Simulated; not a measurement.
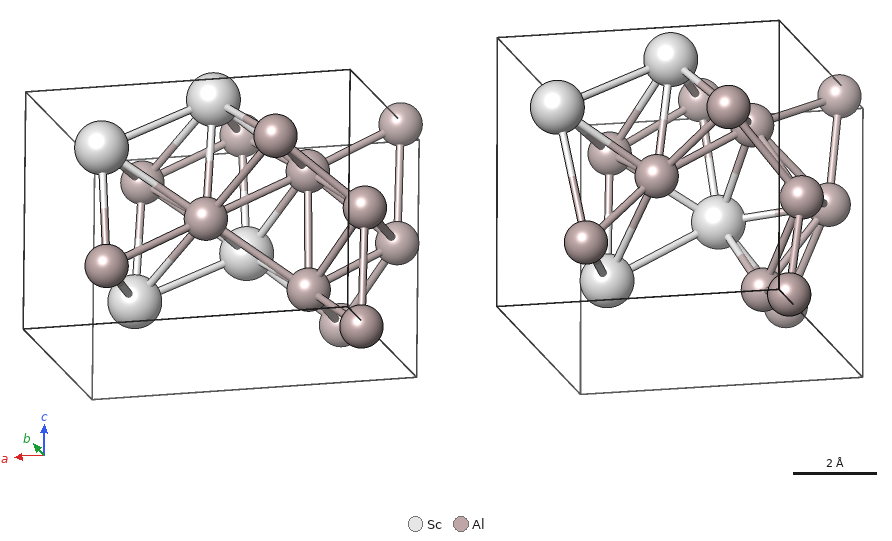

Two geometries of an amorphous cell of composition ScAl₃ (coarse preliminary run), drawn at one scale. One is the start of a relaxation, the other its converged end. A ball-and-stick model of the cell of the calculation, seen from a free direction.

Method: DFT PBE, scalar-relativistic, plane waves, PAW. (plane-wave cutoff 420 eV; k-point mesh 2 × 2 × 2; occupations gaussian; smearing width 0.1 eV; mesh shifted by (0.5, 0.5, 0.5); no spin polarisation; cell and atoms relaxed; force threshold 0.04 eV/Å; at most 70 steps)

Question: Which geometry has the lower energy?

Answer: The left one is the relaxed one. Case: the last frame of the dynamics. Over 10 accepted moves (13 points after the start) the energy falls by 3.799 eV per cell of the calculation. Largest force component: 1.2 eV/Å at the start, 0.006 eV/Å at the end. The pressure goes from −0.74 to −0.04 GPa. The line search rejected the trial step at point 5 of the run, counted from 0. The SCF was repeated twice at an unchanged geometry on a basis and grid sized afresh for the cell, which shifted the energy by 31.8 meV per cell of the calculation at most. The largest moves relative to the cell, 0.48 Å, are those of Al atoms. By element the largest moves are Al 0.48 Å, Sc 0.34 Å. Cell: a 7.028 → 8.155 Å (+16.0 %), b 6.647 → 5.944 Å (−10.6 %), c 6.679 → 5.944 Å (−11.0 %), α 84.4° → 88.5°, γ 86.6° → 90.0°. Volume −7.1 %. Some distances before and after: Al–Al 4.183 → 2.972 Å, Al–Al 3.060 → 4.158 Å, Al–Al 4.021 → 2.973 Å, Al–Al 3.993 → 2.972 Å. Near contacts open, among them: Al–Sc (2.84 → 3.78 Å), Al–Sc (2.86 → 3.78 Å).

Limits of the set-up: the k-point mesh may be coarse for a cell with partly filled bands; the periodic images lie only 6.6 Å apart, so the values are limited by the cell's size.

Timing: the PBE cell relaxation behind this (16 atoms in its input) took 2 min of wall time on 2 threads of Intel Xeon at 2.5 GHz (Skylake/Cascade Lake), with a peak memory of 0.56 GiB. Launch command: `dft run input.yaml --threads 2 --pin off --max-ram 5120MiB --backend cpu --events-out ev --progress --plain --runs-dir out`. The host was shared, so the time is rough. The program was a development build.
